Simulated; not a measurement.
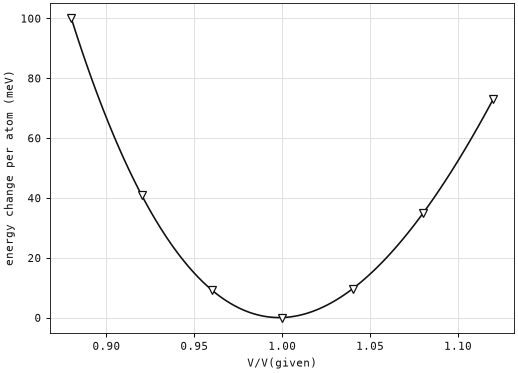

Calculation: plane-wave DFT, scalar-relativistic PAW made under PBE with cores redone for the functional, no dispersion; the given relaxed cell is scaled uniformly, energy at zero smearing counts from the unscaled cell, pressure at the given Fermi-Dirac smearing is positive in compression. Level: revPBE, no spin polarisation.

- wave cutoff: 420 eV
- smearing width: 0.1 eV
- k mesh: 9×9×12

Cell as given: a = 4.616 Å, b = 4.616 Å, c = 2.850 Å, α = 90.00°, β = 90.00°, γ = 120.00°; 3 atoms.

Caption: Energy change per atom against V/V(given) for Ti, space group P6/mmm (No. 191).

V(given) is 17.53 Å³/atom.

A third-order Birch–Murnaghan fit gives V0 = 17.50 Å³/atom, B0 = 108 GPa and B′ = 3.6. The energy change per atom is 99.99 meV at V/V(given) 0.88 and 72.97 meV at 1.12; the lowest computed point is at V/V(given) 1.00 (0.00 meV).

Timing: 7 timed runs behind this (revPBE equation of state; inputs of 3 atoms) took 1.5 to 2.4 s of wall time each (median 1.8 s), on 2 threads (processor not recorded). The program was a development build.
